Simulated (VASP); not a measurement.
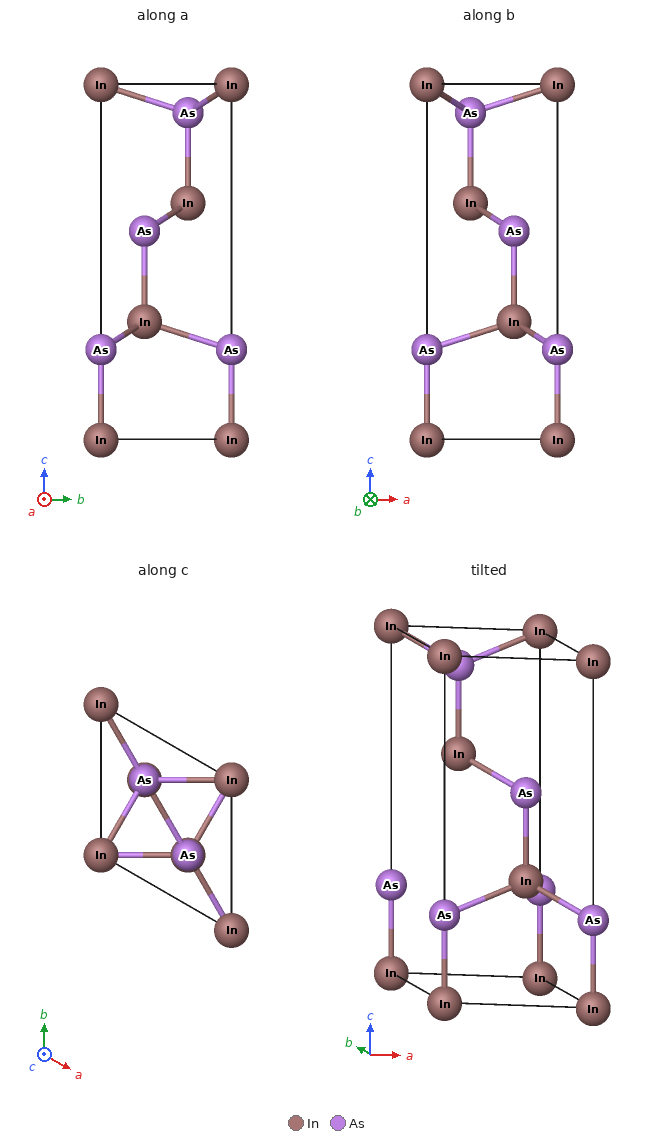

We look at a ball-and-stick model of the crystal along the a axis, along the b axis, along the c axis and slightly off an axis. The conventional unit cell is outlined; an atom on or near a face, edge or corner is repeated at each equivalent position.

Lattice parameters: a = 4.3198 Å, b = 4.3198 Å, c = 10.1878 Å, α = 90.000°, β = 90.000°, γ = 120.000°.

**Put the structure into a CIF with its space group and independent sites, with free fractional coordinates to two decimals.**

```cif
data_structure
_symmetry_space_group_name_H-M 'R 3 m :H'
_symmetry_Int_Tables_number 160
_cell_length_a 4.3198
_cell_length_b 4.3198
_cell_length_c 10.1878
_cell_angle_alpha 90.000
_cell_angle_beta 90.000
_cell_angle_gamma 120.000
_cell_volume 164.64
loop_
_atom_site_label
_atom_site_type_symbol
_atom_site_symmetry_multiplicity
_atom_site_Wyckoff_symbol
_atom_site_fract_x
_atom_site_fract_y
_atom_site_fract_z
_atom_site_occupancy
In1 In 3 a 0.3333 0.6667 0.66 1
As1 As 3 a 0.3333 0.6667 0.92 1
```

The initial geometry was a structure type filled with these elements by a generator (whether the compound takes this form wasn't checked). The cell was then strained or its atoms displaced on purpose. An electronic-structure calculation with VASP was run on it.

Timing: the r2SCAN single point behind this (2 atoms in its input) took 70 s of wall time on one MPI rank of Intel Xeon 6975P-C. Launch command: `mpirun -np 1 vasp_std`. The host was shared, so the time is rough.
